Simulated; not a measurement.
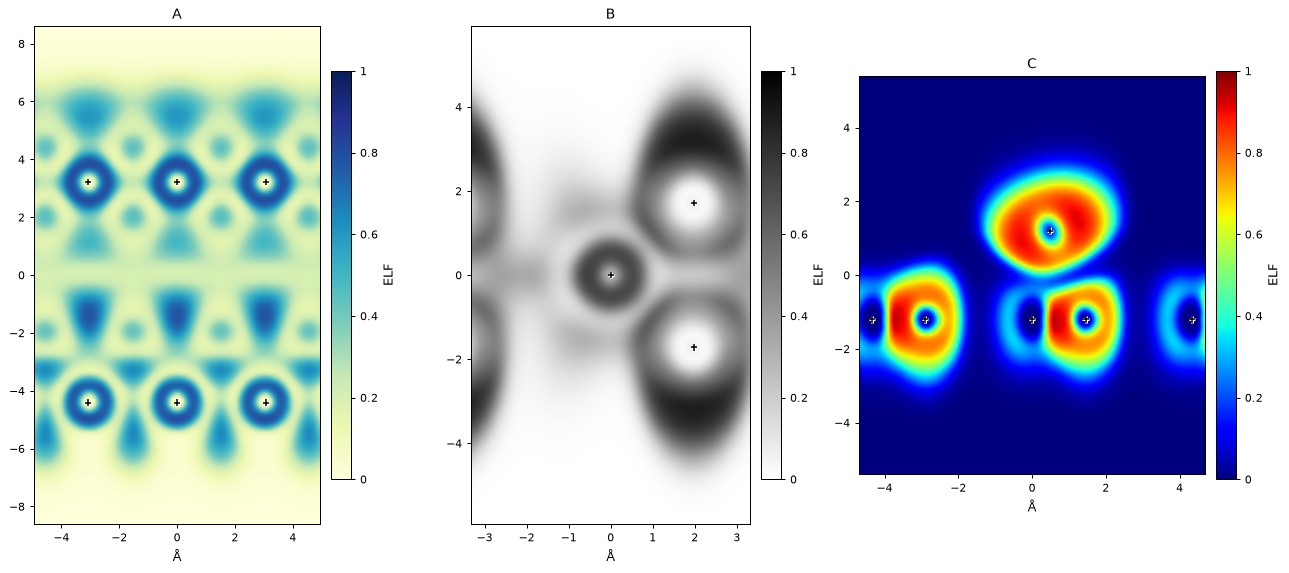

The ELF of 3 systems, each on a plane through atoms (crosses mark nuclei in the plane).

These are results of DFT PBE+D3(BJ), scalar-relativistic, plane waves, PAW, not measurements.

System 1: B4N4Cl (slab), the (110) plane of the calculation cell, a cut from vacuum to vacuum. A point of a scan over the structure, not its minimum; not relaxed (largest force 1.2 eV/Å); PAW files of the earlier set (soft_1); spin-polarised.

```yaml
crystal:
  lattice:
    - [5.01636, 0.00000, 0.00000]
    - [-2.50818, 4.34429, 0.00000]
    - [0.00000, 0.00000, 17.00000]
  atoms:
    - { symbol: B, position: [0.16667, 0.33333, 0.23529] }
    - { symbol: B, position: [0.16667, 0.83333, 0.23529] }
    - { symbol: B, position: [0.66667, 0.33333, 0.23529] }
    - { symbol: B, position: [0.66667, 0.83333, 0.23529] }
    - { symbol: N, position: [0.33333, 0.16667, 0.23529] }
    - { symbol: N, position: [0.33333, 0.66667, 0.23529] }
    - { symbol: N, position: [0.83333, 0.16667, 0.23529] }
    - { symbol: N, position: [0.83333, 0.66667, 0.23529] }
    - { symbol: Cl, position: [0.22222, 0.27778, 0.37706] }
```

System 2: Te2Mo (slab), the (110) plane of the calculation cell, a cut from vacuum to vacuum. A point of a scan over the structure, not its minimum; not relaxed (largest force 2.0 eV/Å); computed without spin polarisation; PAW files of the earlier set (soft_1).

```
Mo Te
1.0
     3.43500    0.00000    0.00000
    -1.71750    2.97480    0.00000
     0.00000    0.00000   32.00000
Mo Te
1 2
Direct
  0.00000 0.00000 0.50000
  0.33333 0.66667 0.55381
  0.33333 0.66667 0.44619
```

System 3: Ta2N (slab), the (11̄0) plane of the calculation cell, a cut from vacuum to vacuum. A point of a scan over the structure, not its minimum; not relaxed (largest force 0.7 eV/Å); PAW files of the earlier set (soft_1).

```xyz
6
Lattice="3.0709 0.0000 0.0000 -1.5354 2.6594 0.0000 0.0000 0.0000 22.2140" Properties=species:S:1:pos:R:3 pbc="T T T"
Ta    0.0000    1.7730    6.8570
Ta    1.5354    0.8865    4.4999
N     0.0000    0.0000    5.6786
Ta    0.0000    0.0000   13.3140
Ta    0.0000    1.7730   10.9571
N     1.5354    0.8865   12.1355
```

Match each panel to its system.

Answer. Panel A is system 3, Ta2N: the plane holds Ta and N. Ta–Ta (3.07 Å): the ELF is about 0.30 at the midpoint; no localised pair shows between them. Panel B is system 2, Te2Mo: the plane holds Mo and Te. Te–Mo (2.63 Å): the ELF is about 0.55 at the midpoint. Panel C is system 1, B4N4Cl: the plane holds B, N and Cl. B–N (1.45 Å): the ELF peaks at about 0.95 between the atoms: a polar covalent bond.

Timing: 3 timed runs behind this (PBE+D3(BJ) single point; inputs of 3 to 9 atoms) needed 13 to 48 s of wall time each, on one thread of Arm Neoverse V1 or Arm Neoverse V2. Launch command: `dft run input.yaml --threads 1 --pin off --max-ram 3072MiB --backend cpu --events-out ev --progress --plain --runs-dir out`. The hosts were shared, and the program was a development build.
